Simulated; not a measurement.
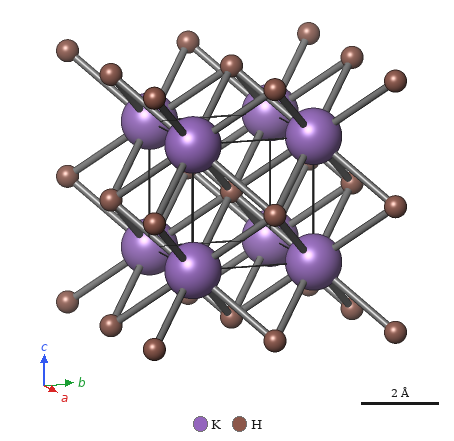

A ball-and-stick rendering, viewed slightly off an axis. The wireframe shows the conventional unit cell. Atoms just outside the outline that bond to atoms inside are added.

KH, caesium chloride (CsCl, B2) type, space group Pm-3m (No. 221), a = 3.341 Å, b = 3.341 Å, c = 3.341 Å, α = 90.00°, β = 90.00°, γ = 90.00°. The cell started as a structure type filled with these elements by a generator (whether the compound takes this form wasn't checked). The cell was then strained or its atoms displaced on purpose. A calculation with the program used it as input.

This one geometry was computed with an electronic-structure code (DFT, plane waves, PAW) at three levels of theory: r2SCAN, PBE and HSE06. It was relaxed with r2SCAN and then strained.

Q: How does the band gap change with the level of theory?

A: PBE: a gap of 2.28 eV, indirect; r2SCAN: a gap of 2.84 eV, indirect; HSE06: a gap of 3.23 eV, indirect.

Q: Collect the results in a table.

A:
| level | cutoff (eV) | k-mesh of the run's cell | gap (eV) | pressure (GPa) |
| --- | --- | --- | --- | --- |
| r2SCAN | 500 | 8×8×8 | 2.84 | 0.4 |
| PBE | 420 | 8×8×8 | 2.28 | 1.1 |
| HSE06 | 420 | 6×6×6 | 3.23 | 0.8 |

Gaps are taken on the k-mesh or band path of each run.

Wall time of the runs with 2 atoms in the input: PBE single point, 1 s; r2SCAN single point, 2 s; HSE06 single point, 29 s. They ran on 4 threads (processor not recorded). Launch command: `dft run input.yaml --threads 4 --pin off --max-ram 3686MiB --backend cpu --events-out ev --progress --plain --runs-dir out`. The times give a sense of scale, and aren't a controlled comparison. The program was a development build.
